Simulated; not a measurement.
Bi2TeSe2

Input

```
crystal:
  lattice:
    - [8.0619491946, 0.1461016707, -0.0099300293]
    - [-1.9522234195, 3.4741095915, 0.0144086889]
    - [-0.012110351, 0.033589766, 10.0202822465]
  atoms:
    - { symbol: Bi, position: [0.3408099487, 0.3349659153, 0.4036962825] }
    - { symbol: Bi, position: [0.172868158, 0.6695315124, 0.6020656556] }
    - { symbol: Te, position: [0.0018434356, 0.0110660643, 0.0046382513] }
    - { symbol: Se, position: [0.334146832, 0.3415046023, 0.8387457597] }
    - { symbol: Se, position: [0.1634887171, 0.6679087876, 0.1630879315] }
    - { symbol: Bi, position: [0.8364485902, 0.3414661146, 0.4012083453] }
    - { symbol: Bi, position: [0.6711089781, 0.6771477546, 0.5962242601] }
    - { symbol: Te, position: [0.5029980091, 0.0060199287, -0.0026104187] }
    - { symbol: Se, position: [0.828605359, 0.3270569417, 0.8378831956] }
    - { symbol: Se, position: [0.6715753245, 0.6730698422, 0.1652078197] }
kpoints:
  mp_grid: { grid: [6, 6, 2] }
hamiltonian:
  xc: pbesol
scf:
  occupations: { method: fermi_dirac, width: 0.05 }
relax:
  f_tol: 0.01
  cell: {}
  max_steps: 120
output:
  write_density: true
  write_potential: true
  elf: true
  volumetric_format: npy
```

Command:

```sh
dft run input.yaml --threads 2 --pin off --max-ram 2211MiB --backend cpu --events-out ev --progress --plain --runs-dir out
```

Below, planes, directions and counts refer to the conventional cell (a = 7.06 Å, b = 4.12 Å, c = 10.07 Å, α = 90.01°, β = 90.36°, γ = 89.99°).

The fields are those of the relaxed geometry.

Space group C2/m (the run itself found P1); a cell that goes back to a database of computed crystals (as listed there, or changed since), not necessarily the ambient phase; started from the Li2ZrN2-164 prototype, which need not be the ambient phase; changed on purpose from its base cell (shaken).

Theory: DFT, PBEsol, plane waves, PAW.

Predict the valence pseudo-density and electron localisation function between the atoms.

Te–Se (2.86 Å): ρ is about 0.33 e/Å³ halfway; the ELF is about 0.50 at the midpoint.
Bi–Bi (3.05 Å): the density is about 0.29 e/Å³ at the midpoint; the ELF is about 0.50 at the midpoint.
Bi–Se (3.43 Å): the density is about 0.12 e/Å³ at the midpoint; the ELF is about 0.20 at the midpoint: no shared electron pair shows on this line.

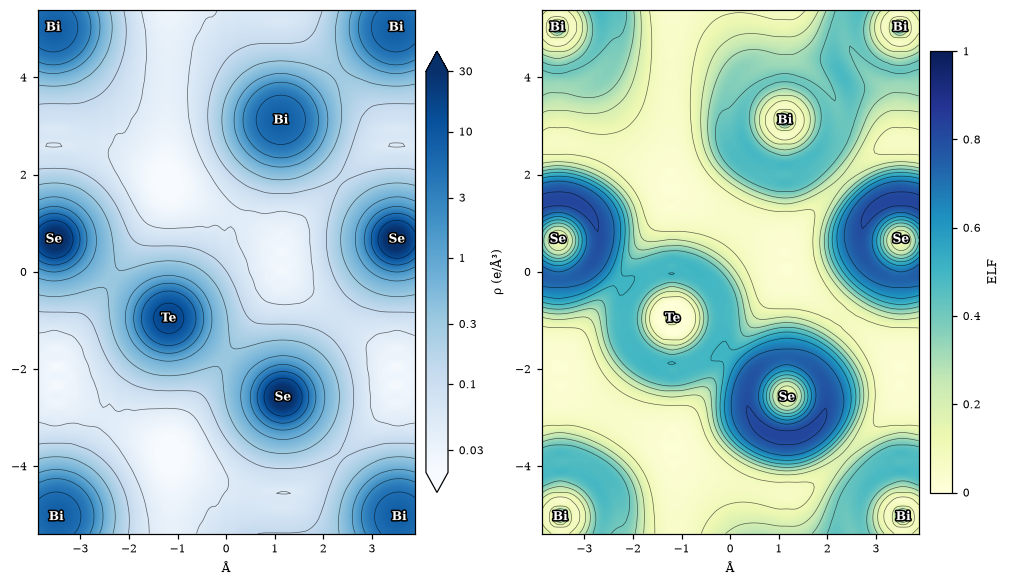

Computed valence pseudo-density and electron localisation function on the (010) plane of the conventional cell, in this order. 

The PBEsol relaxation behind this (10 atoms in its input) took 3.7 min of wall time on 2 threads of Intel Xeon 6975P-C (Granite Rapids), with a peak memory of 1.2 GiB. The host was shared with other jobs. The program was a development build.
